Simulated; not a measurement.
```yaml
crystal:
  lattice:
    - [5.54389, 0.00000, 0.00000]
    - [0.00000, 5.54389, 0.00000]
    - [0.00000, 0.00000, 5.56440]
  atoms:
    - { symbol: Ba, position: [0.00000, 0.00000, 0.00000] }
    - { symbol: Ba, position: [0.50000, 0.50000, 0.00000] }
    - { symbol: Ba, position: [0.50000, 0.00000, 0.50000] }
    - { symbol: Ba, position: [0.00000, 0.50000, 0.50000] }
    - { symbol: O, position: [0.50000, 0.00000, 0.00000] }
    - { symbol: O, position: [0.00000, 0.50000, 0.00000] }
    - { symbol: O, position: [0.00000, 0.00000, 0.50000] }
    - { symbol: O, position: [0.50000, 0.50000, 0.50000] }
```

Space group I4/mmm; started from the rocksalt prototype, which need not be the ambient phase; changed on purpose from its base cell (uniaxial z strain +0.4%).

Level of theory: DFT, PBE, plane waves, PAW.

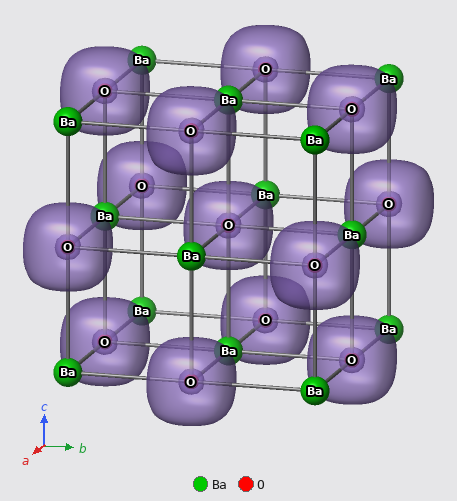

BaO. Isosurface of the electron localisation function at 0.6 (purple), seen slightly off an axis. Core shells and regions of very low density are left out. Sticks mark near contacts.

Question: Identify the bonds, lone pairs and shells in this picture.

Answer: At this value the surface marks out four regions wrapped around O (the valence shell of each), counted in one cell of 8 atoms. Any copies at cell faces, edges or corners count once.

Values along some short contacts:
Ba–O (2.77 Å): the ELF is about 0.15 at the midpoint (a largely ionic contact).

Question: Metal or insulator at this level of theory?

Answer: It is gapped, with a Kohn–Sham gap of 2.1 eV on the k-point mesh, an upper bound to the gap of this method.

Time and hardware: the PBE single point behind this (2 atoms in its input) took 2.4 s of wall time on 4 threads (processor not recorded). Launch command: `dft run input.yaml --threads 4 --pin off --max-ram 3686MiB --backend cpu --events-out ev --progress --plain --runs-dir out`. The program was a development build.
